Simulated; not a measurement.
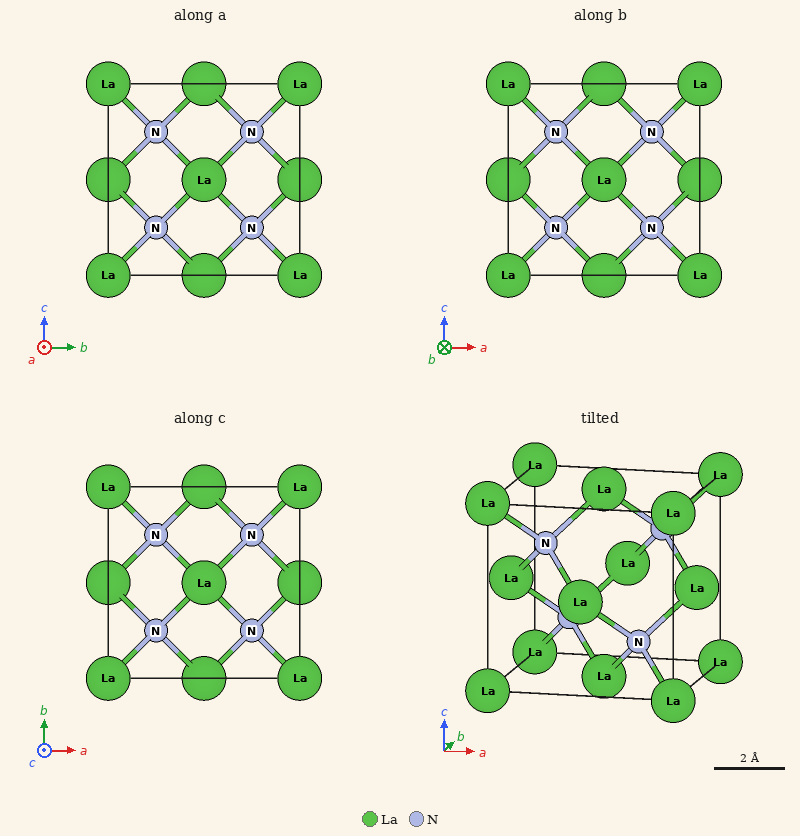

The figure gives a ball-and-stick picture of the atoms, viewed along the a axis, along the b axis, along the c axis and slightly off an axis. The lines enclose the conventional unit cell; boundary atoms appear with their images.

Lattice parameters: a = 5.518 Å, b = 5.518 Å, c = 5.518 Å, α = 90.00°, β = 90.00°, γ = 90.00°. Put a along x and b in the xy plane.

Express the structure as a POSCAR file.

```
La N
1.0
     5.518    0.000    0.000
     0.000    5.518    0.000
     0.000    0.000    5.518
La N
4 4
Direct
  0.0000 0.0000 0.0000
  0.0000 0.5000 0.5000
  0.5000 0.0000 0.5000
  0.5000 0.5000 0.0000
  0.2500 0.2500 0.7500
  0.2500 0.7500 0.2500
  0.7500 0.2500 0.2500
  0.7500 0.7500 0.7500
```

Starting structure: a structure type filled with these elements by a generator (whether the compound takes this form wasn't checked). The cell was then strained or its atoms displaced on purpose. It was the input of a calculation with the program.

At this level of theory the cell isn't at rest (compressed, at 5 GPa), so its distances can differ from those at equilibrium, the more so the softer the solid.

Timing: the run behind this (2 atoms in its input) needed 4.5 s of wall time on one thread (processor not recorded). The program was a development build.
